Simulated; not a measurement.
## Geometry relaxation, with input and output: GaN (part 2 of 2)

Continued. System: GaN (F-43m, 2 atoms in the cell). Method: DFT, PBEsol, PAW with the program's default frozen-core files, scalar-relativistic, no spin polarisation; cutoff 420 eV, 15×15×15 k-mesh, Fermi–Dirac smearing of 0.08 eV. The structure was built on a prototype by a generator; it need not be a known phase. It belongs to a series of runs on one base structure; here: cell relaxed at zero pressure.

Geometry of the input (Å; fractional positions):
```
0.0000  2.1671  2.1671
2.1671  0.0000  2.1671
2.1671  2.1671  0.0000
Ga 0.0000  0.0000  0.0000
N  0.2500  0.2500  0.2500
```

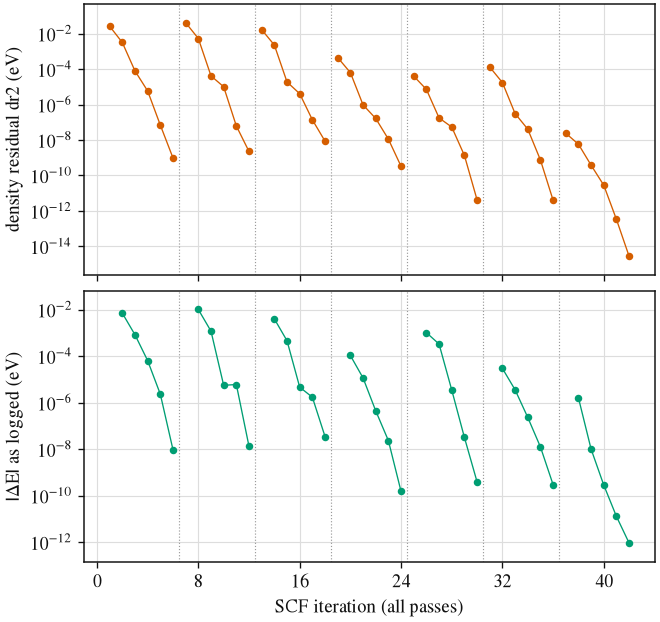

Fig. 1: Convergence of the self-consistent field: density residual dr2 and size of the energy change against the SCF iteration. The dotted lines part the SCF passes of the relaxation: geometry steps, rejected trials and re-solves on a re-selected basis. The 7 passes take 6 iterations each, 42 in all.

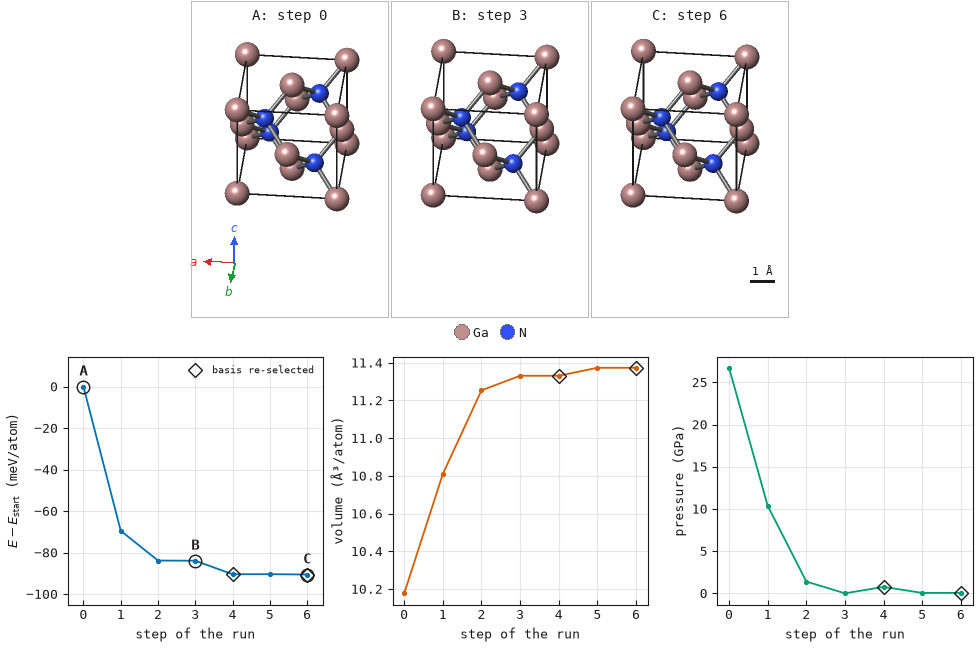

Fig. 2: Frames of the relaxation (ball-and-stick view of the cell 4 times as large as that of the calculation, set on its symmetry axes, seen at an oblique angle) above the curves, on which the letters mark them (the first geometry is step 0 here and step 1 in the log).

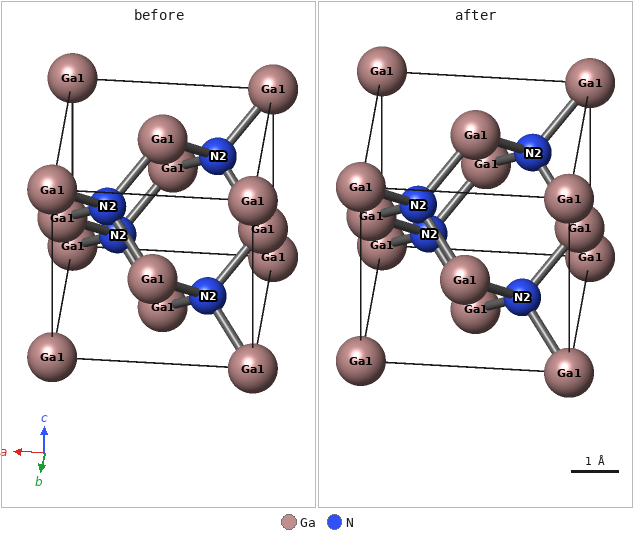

Fig. 3: Before (left) and after (right) the relaxation, at one scale (ball-and-stick view of the cell 4 times as large as that of the calculation, set on its symmetry axes, seen at an oblique angle). After 4 geometry steps the energy has fallen by 90.4 meV per atom. All forces vanish by symmetry, so only the cell relaxes. Pressure: 26.72 GPa at the start and 0.05 GPa at the end. No atom moves by more than 0.005 Å relative to the cell. The drawn cell changes as follows: a = b = c 4.334 → 4.498 Å (+3.8 %); the volume changes by +11.8 %. Among the contacts that change: Ga1–N2 1.877 → 1.948 Å. The space group stays F-43m (No. 216). The energy change given includes the shifts at the re-selections in mid-walk, which come without any move. A last SCF at the same geometry on a re-selected plane-wave basis shifts the energy by −0.2 meV per atom. (Atoms are counted from 1 in the order of the input.)

```
basis re-selected at this cell: Δ(F+E_penalty+E_count) = -3.176e-4 eV, ΔP = +0.005 GPa vs the last step (what re-selecting the basis moved, of the pressure what is left beyond the Pulay correction that the steps carried, after the strain that the cell walked since its last selection, with what the two solves' SCF thresholds leave and, on support functions, any second-order correction that the steps lacked; it is no measure of the basis error at this ecutwfc). This SCF's stress stands 4.75e-2 GPa from its target on what of the cell is left free (relax.cell.stress_tol is 5.00e-2 GPa) and its largest allowed force component is 1.03e-16 eV/Å (relax.f_tol is 5.00e-3 eV/Å): within both
SCF converged after 6 iterations
Free energy (F): -4122.835188 eV
Harris-Foulkes:  -4122.835188 eV  (|F-HF|=0.00e0)
Internal energy: -4122.835188 eV  (E = F + TS)
E sigma→0 (E₀):  -4122.835188 eV
Entropy (-TS):   -0.000000 eV (-0.000 meV/atom)
Fermi energy:    10.589107 eV
--- Per-component energies (eV) ---
  E_band       = -6.714904
  E_kinetic    = 246.685311
  E_local      = -1945.085341  (includes V_loc(G=0)·N_el)
  E_nonlocal   = 475.431173
  E_hartree    = 893.541455
  E_xc         = -127.712421
  E_vxc        = -133.887604  (∫ρ·V_xc dr)
  E_paw        = -2075.874995  (= ΣΔE_a)
  E_vpaw       = -436.941472  (= ΣTr[D̂ρ^β])
  E_aug_tail   = 0.000119  (compensation charges beyond the density's cutoff)
  E_ewald      = -1590.711566
  E_core_change = 0.891077  (= ΣΔE_core)
  E_smearing   = -0.000000  (= −TS)
  E_closure    = 0.000000  (closes the sum)
  Σ components = -4122.835188   (vs F -4122.835188, Δ=0.00e0)
--- Forces (eV/Å), atoms counted from 1 ---
  atom   1  Ga     0.00000000    -0.00000000    -0.00000000
  atom   2  N     -0.00000000     0.00000000     0.00000000
  max |Σ_I F_I| component: 3.59e-17 eV/Å
--- Stress (GPa, compression-positive) ---
        0.047454       0.000000      -0.000000
        0.000000       0.047454       0.000000
       -0.000000       0.000000       0.047454
  P = ⅓ Tr σ = 0.0475 GPa (0.475 kbar)
--- Band table (eV; the first three rows and the last of 120) ---
  k-point 0: bands = ["-6.3747", "-3.8829", "-3.8829", "-3.8829", "-3.5565", "-3.5565", "9.6037", "9.6037", "9.6037", "11.3078", "19.8441", "19.8441", "19.8441"]
  k-point 1: bands = ["-6.3234", "-3.8765", "-3.8765", "-3.8668", "-3.5572", "-3.5572", "9.0181", "9.5547", "9.5547", "11.7832", "19.5958", "19.9231", "19.9231"]
  k-point 2: bands = ["-6.1805", "-3.8593", "-3.8593", "-3.8092", "-3.5583", "-3.5583", "7.9115", "9.4182", "9.4182", "12.5544", "19.0610", "20.1100", "20.1100"]
  k-point 119: bands = ["-5.2751", "-3.7393", "-3.7006", "-3.5542", "-3.5423", "-1.5621", "3.8173", "5.5856", "6.2337", "15.6924", "17.9176", "19.7691", "20.7718"]
--- Relaxed structure (5 steps of the walk, 5 accepted, 2 SCFs on fresh bases) ---
  F+E_penalty+E_count = -4122.83518822 eV   max|allowed force component| = 1.029e-16 eV/Å   (the final SCF, on the basis selected at the relaxed cell)
  cell:  # Å, volume = 22.7466 Å³
    - [1.471328773149627e-33, 2.248858755472525, 2.248858755472525]
    - [2.248858755472525, 2.3056667688109984e-33, 2.248858755472525]
    - [2.248858755472525, 2.248858755472525, 2.426696602995361e-33]
  atoms:
    - { symbol: Ga, position: [-1.823719416269474e-34, 2.231047610766209e-34, 2.2125326928345396e-34] }
    - { symbol: N, position: [0.24999999999999997, 0.24999999999999997, 0.24999999999999997] }
```

File rho_z.tsv:
```
# z_ang	rho[e/angstrom^3]
# format = dft-planar-average/11
# lattice	0.000000000	2.248858755	2.248858755
# lattice	2.248858755	0.000000000	2.248858755
# lattice	2.248858755	2.248858755	0.000000000
# sites	2
# site	31	0.000000000	0.000000000	0.000000000
# site	7	1.124429378	1.124429378	1.124429378
0.000000	2.188527e0
0.132515	2.056536e0
0.265031	1.664582e0
0.397546	1.269991e0
0.530061	1.010363e0
0.662576	8.697688e-1
0.795092	7.837909e-1
0.927607	7.082655e-1
1.060122	6.248979e-1
1.192637	5.303291e-1
1.325153	4.318093e-1
1.457668	3.429601e-1
1.590183	2.729903e-1
1.722699	2.227640e-1
1.855214	1.903570e-1
1.987729	1.739957e-1
2.120244	1.733869e-1
2.252760	1.913086e-1
2.385275	2.358988e-1
2.517790	3.303588e-1
2.650305	5.237307e-1
2.782821	8.779262e-1
2.915336	1.395589e0
3.047851	1.921720e0
```

File v_z.tsv:
```
# z_ang	v_es[eV]	v_tot[eV]
# format = dft-planar-average/11
# xc	pbesol
# density_cutoff_ev	1680
# datasets	Ga=:simpson_from_first_knot:soft:shift=-1252651	N=:simpson_from_first_knot:soft:shift=-194789
# lattice	0.000000000	2.248858755	2.248858755
# lattice	2.248858755	0.000000000	2.248858755
# lattice	2.248858755	2.248858755	0.000000000
# sites	2
# site	31	0.000000000	0.000000000	0.000000000
# site	7	1.124429378	1.124429378	1.124429378
0.000000	2.659026e0	-1.033763e1
0.132515	1.629805e0	-1.177333e1
0.265031	4.632177e-1	-1.319361e1
0.397546	-5.760420e-1	-1.431204e1
0.530061	-1.203270e0	-1.484031e1
0.662576	-1.171106e0	-1.454227e1
0.795092	-3.373618e-1	-1.331899e1
0.927607	1.274919e0	-1.123292e1
1.060122	3.449645e0	-8.512771e0
1.192637	5.820398e0	-5.538556e0
1.325153	8.048890e0	-2.672659e0
1.457668	9.923392e0	-1.640676e-1
1.590183	1.123461e1	1.727129e0
1.722699	1.180992e1	2.772504e0
1.855214	1.172565e1	2.986640e0
1.987729	1.117976e1	2.554092e0
2.120244	1.019335e1	1.558143e0
2.252760	8.887492e0	1.176874e-1
2.385275	7.521392e0	-1.616903e0
2.517790	6.293836e0	-3.460337e0
2.650305	5.290927e0	-5.190582e0
2.782821	4.504159e0	-6.700669e0
2.915336	3.905294e0	-7.974271e0
3.047851	3.383653e0	-9.097079e0
```

Trajectory as extended XYZ (Å, eV, eV/Å), 7 frames, from step=1 to step=7:
```
2
Lattice="0.0000 2.1671 2.1671 2.1671 0.0000 2.1671 2.1671 2.1671 0.0000" Properties=species:S:1:pos:R:3:forces:R:3 step=1 energy=-4122.65405 pressure_GPa=26.72
Ga    0.0000    0.0000    0.0000    0.0000   0.0000   0.0000
N     1.0835    1.0835    1.0835    0.0000   0.0000   0.0000
2
Lattice="0.0000 2.2111 2.2111 2.2111 0.0000 2.2111 2.2111 2.2111 0.0000" Properties=species:S:1:pos:R:3:forces:R:3 step=2 energy=-4122.79302 pressure_GPa=10.37
Ga    0.0000    0.0000    0.0000    0.0000   0.0000   0.0000
N     1.1056    1.1056    1.1056    0.0000   0.0000   0.0000
2
Lattice="0.0000 2.2409 2.2409 2.2409 0.0000 2.2409 2.2409 2.2409 0.0000" Properties=species:S:1:pos:R:3:forces:R:3 step=3 energy=-4122.82175 pressure_GPa=1.39
Ga    0.0000    0.0000    0.0000    0.0000   0.0000   0.0000
N     1.1205    1.1205    1.1205    0.0000   0.0000   0.0000
2
Lattice="0.0000 2.2461 2.2461 2.2461 0.0000 2.2461 2.2461 2.2461 0.0000" Properties=species:S:1:pos:R:3:forces:R:3 step=4 energy=-4122.82191 pressure_GPa=-0.00
Ga    0.0000    0.0000    0.0000    0.0000   0.0000   0.0000
N     1.1230    1.1230    1.1230    0.0000   0.0000   0.0000
2
Lattice="0.0000 2.2461 2.2461 2.2461 0.0000 2.2461 2.2461 2.2461 0.0000" Properties=species:S:1:pos:R:3:forces:R:3 step=5 energy=-4122.83494 pressure_GPa=0.76
Ga    0.0000    0.0000    0.0000    0.0000   0.0000   0.0000
N     1.1230    1.1230    1.1230    0.0000   0.0000   0.0000
2
Lattice="0.0000 2.2489 2.2489 2.2489 0.0000 2.2489 2.2489 2.2489 0.0000" Properties=species:S:1:pos:R:3:forces:R:3 step=6 energy=-4122.83487 pressure_GPa=0.04
Ga    0.0000    0.0000    0.0000    0.0000   0.0000   0.0000
N     1.1244    1.1244    1.1244    0.0000   0.0000   0.0000
2
Lattice="0.0000 2.2489 2.2489 2.2489 0.0000 2.2489 2.2489 2.2489 0.0000" Properties=species:S:1:pos:R:3:forces:R:3 step=7 energy=-4122.83519 pressure_GPa=0.05
Ga    0.0000    0.0000    0.0000    0.0000   0.0000   0.0000
N     1.1244    1.1244    1.1244    0.0000   0.0000   0.0000
```

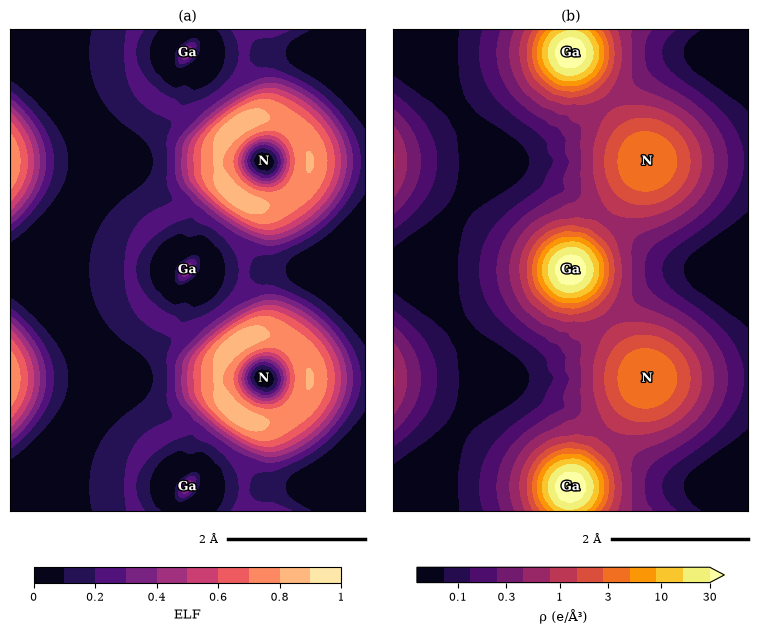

Fig. 4: (a) ELF; (b) valence pseudo-density on the (110) plane of the conventional cell. Atoms in the plane: Ga and N. Ga–N (1.95 Å): ρ is about 0.74 e/Å³ halfway; the ELF is about 0.50 at the midpoint. Away from the nuclei the density in this plane falls to 0.04 e/Å³ at its lowest. The fields are those of the smooth PAW valence density.

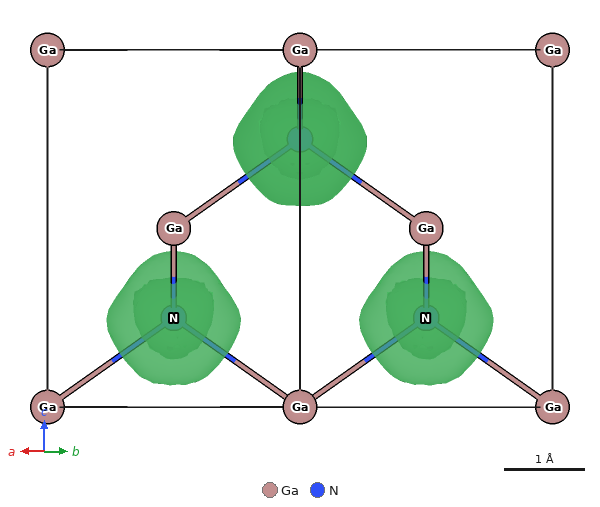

Fig. 5: Isosurface of the ELF at 0.75 (green), seen along [110]. Core shells and regions of very low density are left out. Sticks mark near contacts. The outline is the cell set on symmetry axes. Along the contacts the grid gives the following. Ga–N (1.95 Å): the ELF is about 0.50 at the midpoint.

Run time: the run behind this (2 atoms in its input) took 27 s of wall time on one thread of Arm Neoverse V1, with a peak memory of 0.35 GiB. Command: `dft run input.yaml --threads 1 --pin off --max-ram 2048MiB --backend cpu --events-out ev --progress --plain --runs-dir out`. The host was shared, so the time is rough. The program was a development build.
